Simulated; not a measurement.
```
Y Se F
1.0
    -1.99694    3.45879    0.00000
     3.99387    0.00000    0.00000
     0.00000    0.00000  -13.52537
Y Se F
3 3 3
Direct
  0.33333 0.66667 0.95782
  0.66667 0.33333 0.62449
  0.00000 0.00000 0.29115
  0.66667 0.33333 0.83646
  0.00000 0.00000 0.50313
  0.33333 0.66667 0.16980
  0.00000 0.00000 0.99673
  0.33333 0.66667 0.66339
  0.66667 0.33333 0.33006
```

Space group R3m; a structure generated by program, which may or may not match a known phase.

Computed with DFT HSE06, scalar-relativistic, plane waves, PAW.

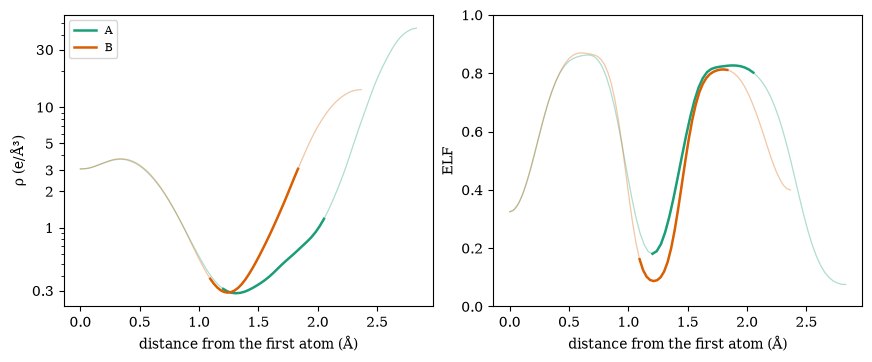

YSeF. Valence pseudo-density and ELF along straight lines between neighbouring atoms. Thin, pale parts lie inside the atomic spheres.

The density is the valence pseudo-density of a PAW calculation; it isn't the true density close to the nuclei.

> Which curve belongs to which contact (Y–F and Y–Se)? The first atom named is at distance zero.

Curve A: Y–Se (2.83 Å): ρ is about 0.3 e/Å³ halfway; the ELF is about 0.45 at the midpoint; an ionic contact with no shared pair. Curve B: Y–F (2.37 Å): ρ is about 0.3 e/Å³ halfway; the ELF is about 0.10 at the midpoint (an ionic contact with no shared pair).

Timing: the HSE06 single point behind this (3 atoms in its input) took 17 min of wall time on one thread of Arm Neoverse V1, with a peak memory of 1.8 GiB. Launch command: `dft run input.yaml --threads 1 --pin off --max-ram 2560MiB --backend cpu --events-out ev --progress --plain --runs-dir out`. The host was shared with other jobs. The program was a development build.
